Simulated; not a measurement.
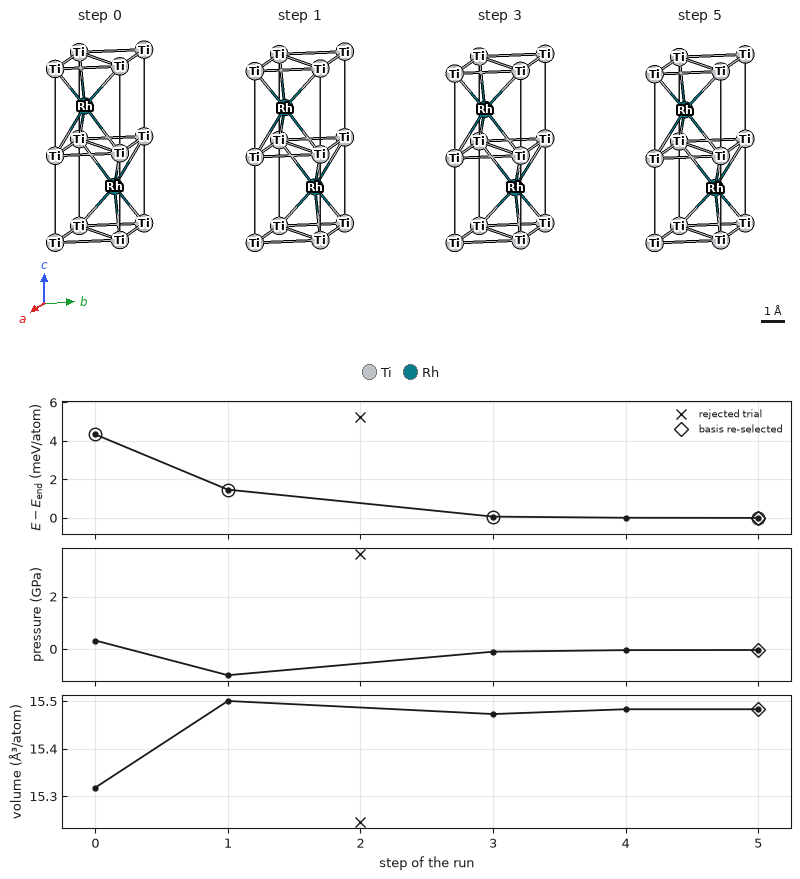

Frames of a relaxation of solid TiRh (built on the nickel arsenide_194 type), marked on the history of the run. The picture is a ball-and-stick view of the cell of the calculation, seen slightly off an axis.

Case: nickel arsenide type (P6_3/mmc, No. 194).

Computed with DFT PBE, scalar-relativistic, plane waves, PAW.

Input
```yaml
crystal:
  lattice:
    - [2.9492257475, 0.0, 0.0]
    - [-1.4746128737, 2.5541044188, 0.0]
    - [0.0, 0.0, 8.1344231385]
  atoms:
    - { symbol: Ti, position: [0.0, 0.0, 0.0] }
    - { symbol: Ti, position: [0.0, 0.0, 0.5] }
    - { symbol: Rh, position: [0.3333333333, 0.6666666667, 0.25] }
    - { symbol: Rh, position: [0.6666666667, 0.3333333333, 0.75] }
basis:
  ecutwfc: 420
kpoints:
  mp_grid: { grid: [18, 18, 6] }
hamiltonian:
  xc: pbe
scf:
  occupations: { method: gaussian, width: 0.1 }
output:
  forces: true
  stress: true
  eigenvalues: true
relax:
  adjacent_minimum: "off"
  f_tol: 0.01
  max_steps: 80
  cell: { stress_tol: 0.05 }
```

Launched with:
```bash
dft run input.yaml --threads 1 --pin off --max-ram 2560MiB --backend cpu --events-out ev --progress --plain --runs-dir out
```

Question: What happens along the run?

Answer: After 3 accepted moves (5 points after the start) the energy has fallen by 4.3 meV per atom. All forces vanish by symmetry, so only the cell relaxes. Pressure: 0.33 GPa at the start and −0.04 GPa at the end. The line search rejected the trial step at point 2 of the run, counted from 0. At 1 point the geometry stayed and the basis and grid were re-selected for the new cell (energy shift of less than 0.05 meV per atom at most each time). The atoms keep their places relative to the cell (all moves are under 0.005 Å). The drawn cell changes as follows: a = b 2.949 → 3.008 Å (+2.0 %), c 8.134 → 7.906 Å (−2.8 %); the volume changes by +1.1 %. Among the contacts that change: Rh3–Rh3 2.949 → 3.008 Å, Ti1–Ti1 2.949 → 3.008 Å, Ti1–Rh3 2.652 → 2.631 Å. The space group stays P6_3/mmc (No. 194). The run took 46 s on 1 thread of Intel(R) Xeon(R) 6975P-C (Granite Rapids), on a shared host, peak memory 0.58 GiB. From step 0 to 1: volume +1.2 %, energy −2.9 meV per atom. From step 1 to 3: volume −0.2 %, energy −1.4 meV per atom. From step 3 to 5: energy −0.1 meV per atom.
